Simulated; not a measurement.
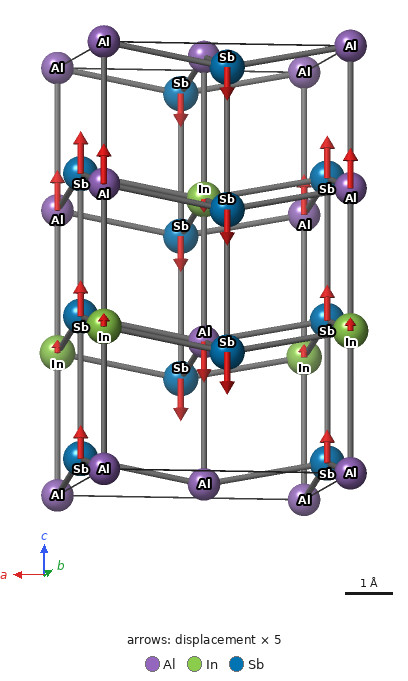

A relaxation of crystalline Al2InSb3 (a generated structure, set up in Pmmn) (coarse preliminary run). The starting structure is drawn; red arrows show the displacements (the part carried along by the change of the cell is left out), 5 times their true length.

Style: ball-and-stick. Shown: the cell of the calculation, from a free direction.

These are results of DFT PBE, scalar-relativistic, plane waves, PAW, not measurements. Settings: plane-wave cutoff 420 eV; k-point mesh 4 × 4 × 2; occupations gaussian; smearing width 0.1 eV; no spin polarisation; cell and atoms relaxed; force threshold 0.04 eV/Å; at most 70 steps.

### What happened in the run?

The largest moves relative to the cell, 0.19 Å, are those of Sb atoms. Largest moves by element: Sb 0.19 Å, Al 0.18 Å, In 0.06 Å. The drawn cell changes as follows: a 5.438 → 5.790 Å (+6.5 %), b 5.798 → 5.938 Å (+2.4 %), c 9.327 → 8.970 Å (−3.8 %); the volume changes by +4.9 %. Among the contacts that change: Al–Al 3.109 → 2.812 Å, Al–Sb 2.767 → 3.012 Å, In–Sb 2.767 → 2.988 Å, Al–Sb 2.767 → 2.965 Å. Bond angles that change, for instance: Al–Sb–Al 158.6° → 148.0°, Sb–Al–Sb 158.6° → 148.0°, Sb–In–Sb 158.6° → 151.4°. The space group stays Pmmn (No. 59). After 5 accepted moves (6 points after the start) the energy has fallen by 103 meV per atom. The largest force component goes from 0.53 to 0.03 eV/Å. Pressure: 4.07 GPa at the start and −0.06 GPa at the end. At 1 point the geometry stayed and the basis and grid were re-selected for the new cell (energy shift of 0.4 meV per atom at most each time).

Run time: the PBE cell relaxation behind this (12 atoms in its input) needed 8.4 min of wall time on one thread of Intel Xeon at 2.5 GHz (Skylake/Cascade Lake), with a peak memory of 0.73 GiB. Command: `dft run input.yaml --threads 1 --pin off --max-ram 2560MiB --backend cpu --events-out ev --progress --plain --runs-dir out`. The host was shared, and the program was a development build.
